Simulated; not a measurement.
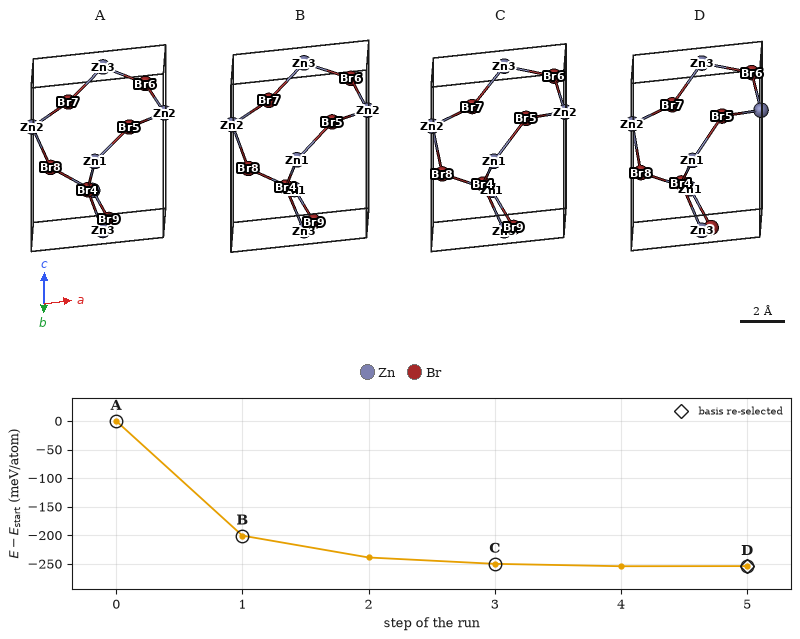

Frames of a relaxation of a crystal of ZnBr$_{2}$ (built on the quartz_152 type) (coarse preliminary run), marked on the history of the run. The picture is a ball-and-stick view of the cell of the calculation, seen from a free direction.

Case: quartz type (P3_121, No. 152).

These are results of an electronic-structure code, DFT PBE, scalar-relativistic, plane waves, PAW, not measurements.

The input:
```yaml
crystal:
  lattice:
    - [6.9187522969, 0.0, 0.0]
    - [-3.4593761484, 5.9918152516, 0.0]
    - [0.0, 0.0, 7.6116151887]
  atoms:
    - { symbol: Zn, position: [0.465, 0.0, 0.3333333333] }
    - { symbol: Zn, position: [0.0, 0.465, 0.6666666667] }
    - { symbol: Zn, position: [0.535, 0.535, 0.0] }
    - { symbol: Br, position: [0.415, 0.272, 0.213] }
    - { symbol: Br, position: [0.728, 0.143, 0.5463333333] }
    - { symbol: Br, position: [0.857, 0.585, 0.8796666667] }
    - { symbol: Br, position: [0.272, 0.415, 0.787] }
    - { symbol: Br, position: [0.143, 0.728, 0.4536666667] }
    - { symbol: Br, position: [0.585, 0.857, 0.1203333333] }
basis:
  ecutwfc: 420
kpoints:
  mp_grid: { grid: [3, 3, 2] }
hamiltonian:
  xc: pbe
scf:
  occupations: { method: gaussian, width: 0.1 }
  lower_state_search: "off"
output:
  forces: true
  stress: true
  eigenvalues: true
relax:
  adjacent_minimum: "off"
  f_tol: 0.04
  max_steps: 70
  cell: { stress_tol: 0.4 }
```

Launched with:
```bash
dft run input.yaml --threads 1 --pin off --max-ram 2560MiB --backend cpu --events-out ev --progress --plain --runs-dir out
```

Describe the path.

Answer. Over 4 accepted moves (5 points after the start) the energy falls by 254 meV per atom. The largest force component goes from 1.2 to 0.021 eV/Å. The pressure goes from 8.04 to −0.09 GPa. The SCF was repeated once at an unchanged geometry on a basis and grid sized afresh for the cell, which shifted the energy by 0.2 meV per atom at most. The largest moves relative to the cell, 0.55 Å, are those of Br4, Br5, Br6, Br7, Br8 and Br9. Br8 goes along [−2 −1 −1]. By element the largest moves are Br 0.55 Å, Zn 0.04 Å. The volume changes by −3.2 %, with a = b 6.919 → 6.730 Å (−2.7 %), c 7.612 → 7.786 Å (+2.3 %). Some distances before and after: Zn1–Br4 2.270 → 2.467 Å, Zn1–Br5 2.262 → 2.441 Å. Among the angles between lasting bonds that change: Zn1–Br4–Zn3 144.0° → 121.3°, Br4–Zn1–Br8 110.9° → 100.4°, Br5–Zn1–Br9 108.3° → 114.1°. The space group stays P3_121 (No. 152). Energy changes below include the shifts from bases selected anew. From step 0 to 1: Br atoms move most (0.18 Å), volume +7.5 %, energy −201 meV per atom. From step 1 to 3: Br atoms move most (0.35 Å), volume −6.0 %, energy −49.4 meV per atom. From step 3 to 5: Br atoms move most (0.07 Å), volume −4.3 %, energy −4.0 meV per atom.

| step | E − E(0), meV/atom | largest force component, eV/Å | pressure, GPa | volume, Å³/atom | note |
| --- | --- | --- | --- | --- | --- |
| 0 | 0.00 | 1.1827 | 8.04 | 35.061 |  |
| 1 | -200.59 | 0.4700 | 1.93 | 37.705 |  |
| 2 | -238.83 | 0.1620 | -0.17 | 37.017 |  |
| 3 | -249.96 | 0.0480 | -0.41 | 35.456 |  |
| 4 | -254.14 | 0.0209 | -0.09 | 33.935 |  |
| 5 | -253.92 | 0.0209 | -0.09 | 33.935 | same geometry, new basis |

Timing: the PBE cell relaxation behind this (9 atoms in its input) took 26 s of wall time on one thread of Intel Xeon 6975P-C (Granite Rapids), with a peak memory of 0.53 GiB. The host was shared, and the program was a development build.
